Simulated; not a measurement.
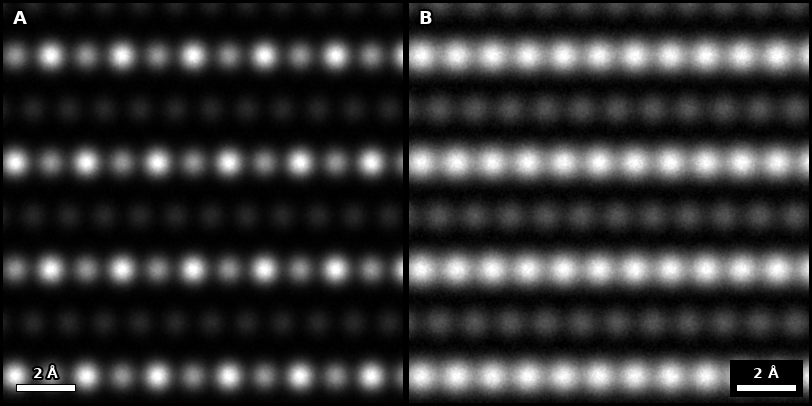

Two simulated images of the same area of CsGeCl₃ (Pm-3m, No. 221) along [221], with a probe of 0.73 Å. One is incoherent Z contrast (Z^1.6 per atom), the other the projected potential of neutral atoms blurred by the probe (iDPC-like, thin sample). Brightness is counted from the darkest point of the image. Shot noise was added. Atomic positions: a calculation's starting geometry; the starting structure was generated, so it need not be a known form of this composition.

Question: Which panel is which, and how can one tell?

Answer: A is the Z-contrast image and B the potential image. The columns of 1 Cl per repeat reach about 14 % of the brightest peak (1 Cs) in A but about 31 % in B, mainly since the potential grows much more slowly with atomic number.

The PBE single point behind this (5 atoms in its input) needed 2.4 s on 2 threads (processor not recorded). The program was a development build.
